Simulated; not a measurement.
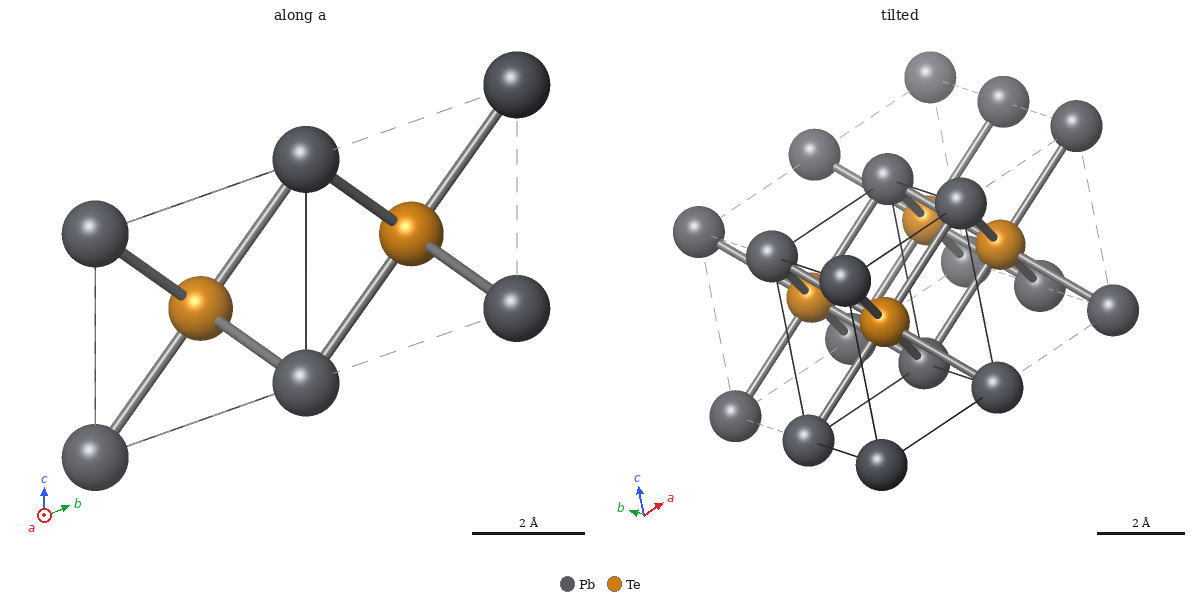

Drawn in the ball-and-stick manner and seen along the a axis and slightly off an axis. The simulation cell (solid box) is repeated to 2×2×1 cells.

The input file of the run:
```yaml
crystal:
  lattice:
    - [0.0, 3.2678368488, 3.2678368488]
    - [3.2678368488, 0.0, 3.2678368488]
    - [3.2678368488, 3.2678368488, 0.0]
  atoms:
    - { symbol: Pb, position: [0.0, 0.0, 0.0] }
    - { symbol: Te, position: [0.5, 0.5, 0.5] }
kpoints:
  mp_grid: { grid: [4, 4, 4] }
hamiltonian:
  xc: pbe
scf:
  occupations: { method: fixed }
gw:
  n_empty_bands: 291
  ecut_chi: 150
  qp_bands: [v2, c2]
  qp_kpoints: band_edges
  screening: { model: contour_deformation }
```

Method used: G0W0 on PBE, plane waves, PAW. It ran with a cutoff energy of 420 eV, 4×4×4 k-mesh, no spin polarisation.

**Is the electronic structure metallic or gapped?**

A semiconductor with a GW gap of 1.05 eV on the k-mesh; by the Kohn–Sham levels that the GW step starts from, with a gap of 0.80 eV, direct.

Origin of the cell: a structure type filled with these elements by a generator (whether the compound takes this form wasn't checked). Earlier steps of the study may have refined or changed the cell and positions. The program was used for an electronic-structure calculation on it.

Timing: the run behind this (2 atoms in its input) took 6.2 s on one NVIDIA H100 GPU, with 2 threads of AMD EPYC 7R13 (Zen 3). The host was shared, so the time is rough. The program was a development build.
